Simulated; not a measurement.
System: Sr, space group P6_3/mmc (No. 194).

The given structure:
```yaml
crystal:
  lattice:
    - [4.31294, 0.00000, 0.00000]
    - [-2.15647, 3.73511, 0.00000]
    - [0.00000, 0.00000, 7.04588]
  atoms:
    - { symbol: Sr, position: [0.33333, 0.66667, 0.25000] }
    - { symbol: Sr, position: [0.66667, 0.33333, 0.75000] }
```

Method: plane-wave DFT, scalar-relativistic PAW made under PBE with cores redone for the functional, no dispersion; the given relaxed cell is scaled uniformly, energy at zero smearing counts from the unscaled cell, pressure at the given Fermi-Dirac smearing is positive in compression. Level: BLYP, no spin polarisation.

```
       setting    value
   wave cutoff   420 eV
smearing width   0.1 eV
        k mesh  10×10×5
```

V(given) is 56.75 Å³/atom.

Predict the energy change per atom and pressure against V/V(given). The V/V(given) takes the values 0.88, 0.92, 0.96, 1.00, 1.04, 1.08, 1.12.

A third-order Birch–Murnaghan fit gives V0 = 56.65 Å³/atom, B0 = 10.3 GPa and B′ = 3.4. The energy change per atom is 30.82 meV at V/V(given) 0.88 and 22.85 meV at 1.12; the lowest computed point is at V/V(given) 1.00 (0.00 meV), and no other minimum shows. The pressure falls from 1.65 GPa at V/V(given) 0.88 to −0.97 GPa at 1.12, and changes sign near 1.00.

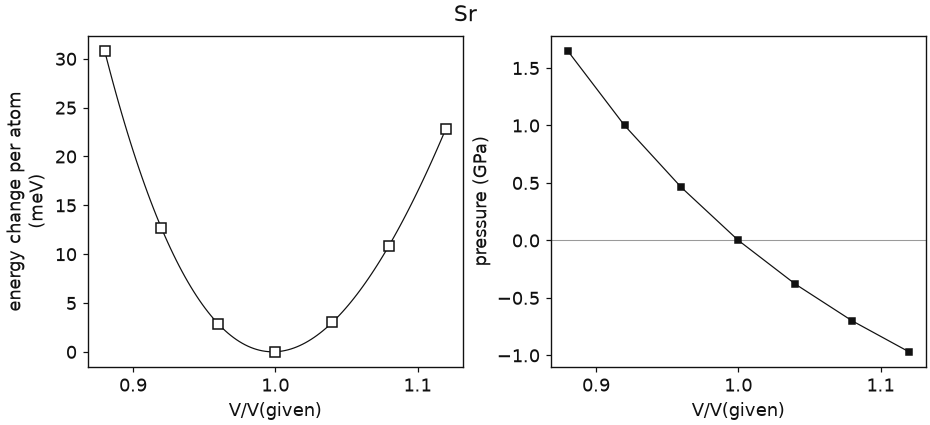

Timing: 7 timed runs behind this (BLYP equation of state; inputs of 2 atoms) needed 1.4 to 3.6 s of wall time each (median 2 s), on 2 threads of Arm Neoverse V2. The hosts were shared, so the times are rough. The program was a development build.
